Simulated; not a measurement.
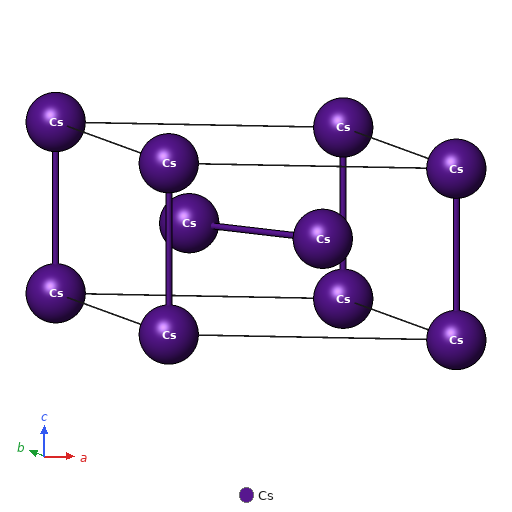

System: Cs, space group P6/mmm (No. 191). The picture shows the conventional cell.

Starting cell:
```
Cs
1.0
     8.22419    0.00000    0.00000
    -4.11209    7.12236    0.00000
     0.00000    0.00000    4.92121
Cs
3
Direct
  0.00000 0.00000 0.00000
  0.33333 0.66667 0.50000
  0.66667 0.33333 0.50000
```

Input of one of the runs behind the figure:
```
crystal:
  lattice:
    - [8.1130375031, 0.0, 0.0]
    - [-4.0565187516, 7.0260965795, 0.0]
    - [0.0, 0.0, 4.8546996289]
  atoms:
    - { symbol: Cs, position: [0.0, 1.0, 0.0] }
    - { symbol: Cs, position: [0.3333333333, 0.6666666667, 0.5] }
    - { symbol: Cs, position: [0.6666666667, 0.3333333333, 0.5] }
hamiltonian:
  xc: lda
  pseudopotentials:
    kind: paw
    paw:
      Cs: "pseudopotentials/Cs.paw"
basis:
  ecutwfc: 420
  fft_grid_basis: typed
kpoints:
  mp_grid: { grid: [5, 5, 7], shift: [0, 0, 0] }
magnetization:
  spin_polarized: false
scf:
  occupations: { method: fermi_dirac, width: 0.1 }
  lower_state_search: "off"
output:
  stress: true
  write_density: true
  write_potential: true
  elf: true
  volumetric_format: npy
```

Launched with:
```bash
dft run input.yaml --threads 2 --pin off --max-ram 5120MiB --backend cpu --events-out ev --progress --plain --runs-dir out
```

How it was computed, with an electronic-structure code: plane-wave DFT, scalar-relativistic PAW made under PBE with cores redone for the functional, no dispersion; the given relaxed cell is scaled uniformly, energy at zero smearing counts from the unscaled cell, pressure at the given Fermi-Dirac smearing is positive in compression. Level: LDA, no spin polarisation.

- wave cutoff: 420 eV
- smearing width: 0.1 eV
- k mesh: 5×5×7

V(given) is 96.09 Å³/atom.

What does the calculation give for the energy change per atom and pressure against V/V(given)? The V/V(given) takes the values 0.88, 0.92, 0.96, 1.00, 1.04, 1.08, 1.12.

A third-order Birch–Murnaghan fit gives V0 = 96.69 Å³/atom, B0 = 2.41 GPa and B′ = 3.1. The energy change per atom is 13.63 meV at V/V(given) 0.88 and 7.99 meV at 1.12; the lowest computed point is at V/V(given) 1.00 (0.00 meV), and no other minimum shows. The pressure falls from 0.38 GPa at V/V(given) 0.88 to −0.22 GPa at 1.12, and changes sign near 1.00.

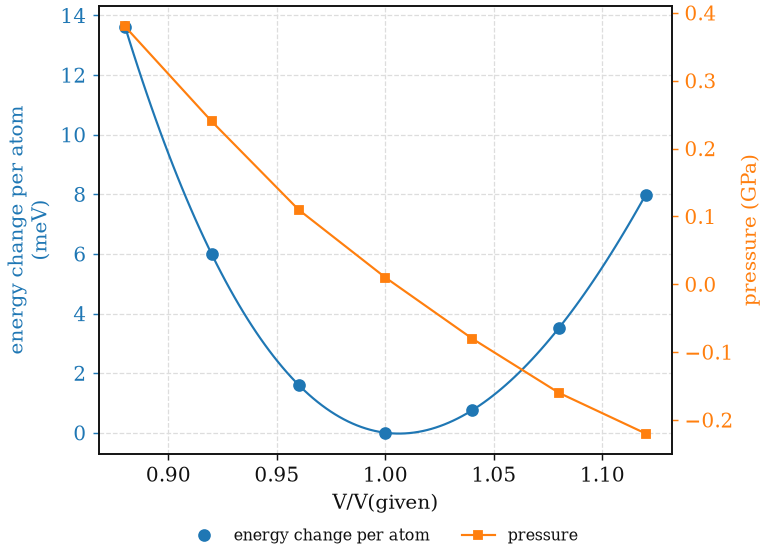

Timing: 7 timed runs behind this (inputs of 3 atoms) took 1.9 to 3.1 s of wall time each (median 2.6 s), on 2 threads of Intel Xeon Platinum 8559C (Emerald Rapids). The hosts were shared with other jobs. The program was a development build.
